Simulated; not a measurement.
**Band-structure calculation, with input and output: LaH3**

The run: band-structure calculation of LaH3 (4 atoms in the cell). Method and program: DFT, PBE, all-electron LAPW, scalar-relativistic, no spin polarisation.

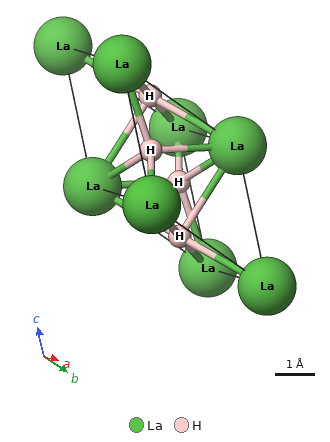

Fig. 1: The structure as given in the input (ball-and-stick view of the cell of the calculation, seen slightly off an axis). An atom can appear more than once, as a periodic image.

**Summary**

| quantity | value |
| --- | --- |
| outcome | converged |
| space group (tolerance 0.01 Å) | Fm-3m (225) |
| electrons in bands | 32 |
| free energy | −231158.1040 eV |
| Fermi energy | 13.394 eV |
| pressure | 0.01 GPa |
| electronic character | metal |
| largest force (length of the vector) | under 0.001 eV/Å |
| hardware | 2 threads of Arm Neoverse V1, 24 GiB of memory available, shared host |
| wall time | 14 s (CPU time 27 s) |
| peak memory | 0.4 GiB |

**Input file**
```yaml
crystal:
  lattice:
    - [-1.9680673023, 1.9680673023, 2.787599184]
    - [1.9680673023, -1.9680673023, 2.787599184]
    - [1.9680673023, 1.9680673023, -2.787599184]
  atoms:
    - { symbol: La, position: [0.0, 0.0, 0.0] }
    - { symbol: H, position: [0.75, 0.25, 0.5] }
    - { symbol: H, position: [0.25, 0.75, 0.5] }
    - { symbol: H, position: [0.5, 0.5, 0.0] }
kpoints:
  mp_grid: { grid: [10, 10, 10] }
  band_path:
    path:
      - [0.0, 0.0, 0.0]
      - [0.0, 0.0, 0.5]
      - [0.25, 0.25, 0.25]
      - [0.0, 0.5, 0.0]
      - [0.0, 0.0, 0.0]
      - [0.5, 0.5, -0.5]
      - [0.3746118212, 0.6253881788, -0.3746118212]
      - [-0.3746118212, 0.3746118212, 0.3746118212]
      - [0.0, 0.0, 0.0]
    npoints: 14
scf:
  occupations: { method: fermi_dirac, width: 0.02 }
hamiltonian:
  xc: pbe
  pseudopotentials: { kind: all_electron, lapw: { basis_error: 0.0005 } }
output:
  forces: true
  stress: true
  eigenvalues: true
  populations: true
```

Launched with:
```bash
dft run input.yaml --threads 2 --pin off --max-ram 6144MiB --backend cpu --events-out ev --progress --plain --runs-dir out
```

**Output**
```
La: projections on atomic orbitals take those of the free atom 1s2 2s2 2p6 3s2 3p6 3d10 4s2 4p6 4d10 4f0 5s2 5p6 5d1 6s2, of charge +0.00 (hamiltonian.pseudopotentials.projection_atoms)
H: projections on atomic orbitals take those of the free atom 1s1, of charge +0.00 (hamiltonian.pseudopotentials.projection_atoms)
LAPW: plane waves up to 7.271 Å⁻¹, error target 5.0e-4 eV per atom; small_component_spin mean_spin; H in spheres of 0.898 Å, 1 of its electrons in bands, Dirac shells []; La in spheres of 1.514 Å, 29 of its electrons in bands, Dirac shells [] (how accurate: hamiltonian.pseudopotentials.lapw.basis_error, Limitations)
Engine: dft, aarch64-unknown-linux-gnu
Pseudopotentials: kind: all_electron
Pseudopotential: La, LAPW, valence charge 29, lapw/all_electron/scalar/gaussian/La, Koelling and Harmon's equation, gaussian nucleus
Pseudopotential: H, LAPW, valence charge 1, lapw/all_electron/scalar/gaussian/H, Koelling and Harmon's equation, gaussian nucleus
Functional definition: PBE
  parameter kappa = 0.804
  parameter beta = 0.06672455060314922
  exchange = pbe_x(kappa = kappa, mu = beta*pi^2/3)
  correlation = pbe_c(beta = beta)
Crystal: 4 atoms, lattice volume = 43.189 Å³
Basis set: ecut = 201.43711254355927 eV, 283 PW (Γ), exchange–correlation at level 2
Bands: 20, of which v1, the nominal top of the filled ones, is band 16 counted from 1 (15 counted from 0)
Symmetry: 16 space group operations
Space group: I4/mmm (ITA 139), of the structure as read, at distance tolerance 3.5e-5 Å
k-points: 102 of 1000
Non-local potential: La, projectors of the file, none
Non-local potential: H, projectors of the file, none
Initial density: superposition of atomic densities (chi_scale 0.1, normalization cell, long waves kept (reshape's long-wave potential 0.00 eV rms))
Initial wavefunctions: plane waves of lowest kinetic energy (no species holds an atomic orbital)
Functional: x = pbe(κ = 0.804, μ = 0.2195149727645171), c = pbe(β = 0.06672455060314922)
iter 1 solved again at ethr=3.88e-3 eV; its pass at ethr=1.00e-1 eV (dr2=1.24e0 eV) is discarded
SCF iter   1: F=—  HF=-231158.801156 eV  |F-HF|=—  |Δ(HF+E_count)|=         —  Δρ=5.02e-2  dr2=1.24e0  ethr=3.88e-3  ⟨swp⟩=2.0  Hψ=13957  notcnv=0
preconditioner: auto → none  [insulator: Δε(μ)=0.814 eV  Ē_g=12.320 eV  σ=0.020 eV  W_gap=1.00  n_scr=14 (ndim 8)  ℏωp=19.6 eV  f_vac=0.000  D(μ)=0.00/eV (n_scr^D=0)  ε∞_Penn≈3.5]
iter 2 solved again at ethr=1.67e-4 eV; its pass at ethr=3.88e-3 eV (dr2=5.36e-2 eV) is discarded
SCF iter   2: F=—  HF=-231158.139262 eV  |F-HF|=—  |Δ(HF+E_count)|=   6.62e-1  Δρ=1.18e-2  dr2=5.35e-2  ethr=1.67e-4  ⟨swp⟩=2.4  Hψ=11807  notcnv=0  defer=2
SCF iter   3: F=—  HF=-231158.105820 eV  |F-HF|=—  |Δ(HF+E_count)|=         —  Δρ=4.69e-3  dr2=9.91e-3  ethr=1.67e-4  ⟨swp⟩=3.9  Hψ=7424  notcnv=0
the basis was enlarged: its passes take 626.1 KiB over the memory plan, 2 of 2 planned eigensolver slots
SCF iter   4: F=—  HF=-231158.103582 eV  |F-HF|=—  |Δ(HF+E_count)|=   2.24e-3  Δρ=9.31e-4  dr2=2.43e-4  ethr=3.10e-5  ⟨swp⟩=3.2  Hψ=7081  notcnv=0
SCF iter   5: F=—  HF=-231158.103994 eV  |F-HF|=—  |Δ(HF+E_count)|=   4.12e-4  Δρ=1.58e-4  dr2=9.21e-6  ethr=7.59e-7  ⟨swp⟩=3.0  Hψ=6607  notcnv=0
SCF iter   6: F=—  HF=-231158.104003 eV  |F-HF|=—  |Δ(HF+E_count)|=   8.82e-6  Δρ=2.05e-5  dr2=2.91e-7  ethr=2.88e-8  ⟨swp⟩=3.0  Hψ=6612  notcnv=0
SCF iter   7: F=-231158.104002 eV  HF=-231158.104002 eV  |F-HF|=2.62e-9  |Δ(HF+E_count)|=   3.20e-7  Δρ=1.67e-6  dr2=1.95e-9  ethr=9.09e-10  ⟨swp⟩=3.1  Hψ=6452  notcnv=0
SCF 1 converged in 7 iterations: F = -231158.104002 eV  dr2 = 1.95e-9
NSCF: frozen V_eff on 113 k-points
SCF converged after 7 iterations
Free energy (F): -231158.104002 eV
Harris-Foulkes:  -231158.104002 eV  (|F-HF|=2.62e-9)
Internal energy: -231158.103871 eV  (E = F + TS)
E sigma→0 (E₀):  -231158.103937 eV
Entropy (-TS):   -0.000132 eV (-0.033 meV/atom)
Fermi energy:    13.393726 eV
--- Per-component energies (eV) ---
  E_band       = -2429.813273
  E_kinetic    = 246876.294231
  E_xc         = -5580.167010
  E_electrostatic = -472454.231092  (all electrons and nuclei)
  E_smearing   = -0.000132  (= −TS)
  E_closure    = 0.000000  (closes the sum)
  E_atoms      = -231140.821161  (free atoms, spherical and without spin; not in F)
  Σ components = -231158.104002   (vs F -231158.104002, Δ=0.00e0)
  Basis errors (estimates in eV, not in F): energy 2.6e-4 per atom: plane waves 2.4e-4 (1.2e-4 summed), levels above the bands 6.8e-25, relativity 4.9e-9, radial functions 2.0e-5, core shells 4.6e-12; eigenvalues (radial functions only) 1.2e-6; not estimated: angular momenta, meshes, grids; target (lapw.basis_error) 5.0e-4; muffin-tin radii H 0.898 Å, La 1.514 Å
--- Forces (eV/Å), atoms counted from 1 ---
  atom   1  La     0.00000000     0.00000000     0.00000000
  atom   2  H      0.00000000    -0.00000000     0.00000000
  atom   3  H      0.00000000     0.00000000     0.00000000
  atom   4  H      0.00000000    -0.00000000     0.00000000
  max |Σ_I F_I| component: 1.73e-18 eV/Å
--- Stress (GPa, compression-positive) ---
        0.012921       0.000000      -0.000000
        0.000000       0.012921      -0.000000
       -0.000000      -0.000000       0.005889
  P = ⅓ Tr σ = 0.0106 GPa (0.106 kbar)
--- Band table (eV; the first three rows and the last of 102) ---
  k-point 0: bands = ["-246.7766", "-180.3635", "-180.3634", "-180.3634", "-84.3631", "-84.3630", "-84.3621", "-84.3621", "-84.3621", "-20.1581", "-3.3887", "-3.3881", "-3.3881", "5.1990", "10.1896", "13.5788", "13.5891", "13.5891", "13.6067", "14.4111"]
  k-point 1: bands = ["-246.7766", "-180.3635", "-180.3634", "-180.3634", "-84.3631", "-84.3630", "-84.3621", "-84.3621", "-84.3620", "-20.1422", "-3.5217", "-3.4233", "-3.4230", "5.5307", "9.7394", "12.8680", "13.7066", "13.7138", "13.9980", "14.4672"]
  k-point 2: bands = ["-246.7766", "-180.3635", "-180.3634", "-180.3634", "-84.3631", "-84.3630", "-84.3621", "-84.3621", "-84.3620", "-20.1005", "-3.8355", "-3.5130", "-3.5125", "6.3727", "8.9202", "11.5352", "14.0159", "14.0161", "14.5024", "14.5908"]
  k-point 101: bands = ["-246.7766", "-180.3635", "-180.3634", "-180.3634", "-84.3632", "-84.3630", "-84.3621", "-84.3620", "-84.3620", "-19.9905", "-4.4871", "-3.7359", "-3.7359", "7.6065", "7.8123", "10.0952", "14.4866", "14.4866", "14.5968", "14.8015"]
--- Löwdin populations: 4 sites ---
  site symbol       q [e]
     0     La     56.4738
     1      H      1.1694
     2      H      1.1694
     3      H      1.1696
  spilling = 0.000296 (of n_electrons = 60.000000)
```

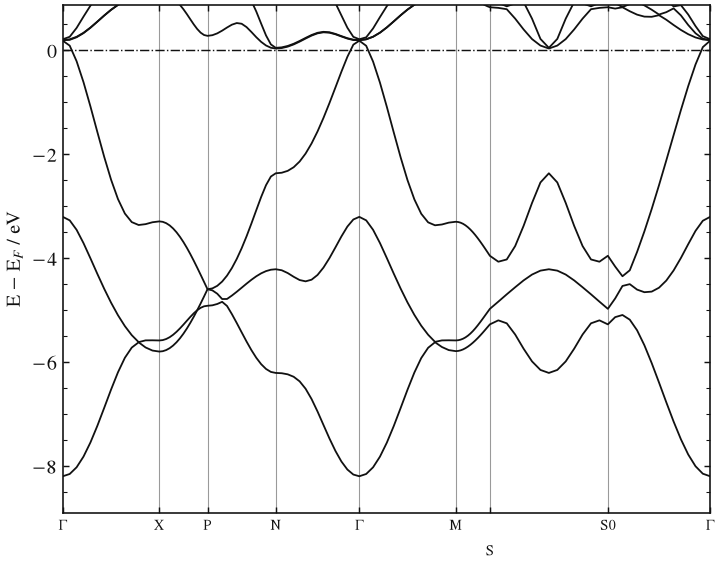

Fig. 2: Band structure along Γ–X–P–N–Γ–M–S–S0–Γ, with energies from the Fermi level. Bands cross the Fermi level: a metal at this level of theory.
